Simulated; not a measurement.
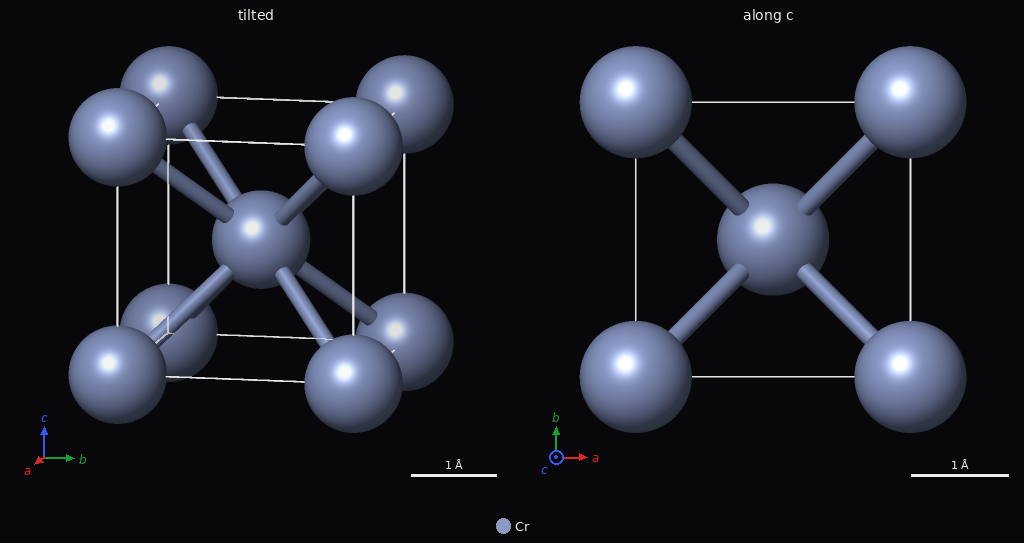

A ball-and-stick rendering, viewed slightly off an axis and along the c axis. The frame is the conventional unit cell; atoms at its boundary are shown with their periodic copies.

Bonds shown: Cr–Cr up to 2.76 Å (cut-off distances).

### How many atoms does the box hold, once sharing is allowed for?

2 (chromium), counting shared atoms by their share.

### Identify the Bravais lattice.

Body-centred cubic.

### Which space group does it belong to?

Im-3m (No. 229), with Cr on 2a.

The cell started as the standard structure of this element. The cell was then set to another volume. It was the input of a calculation with the program.

Time and hardware: a run of the PBE single point behind this took 3.4 s (wall time) on 2 threads (processor not recorded). The program was a development build.
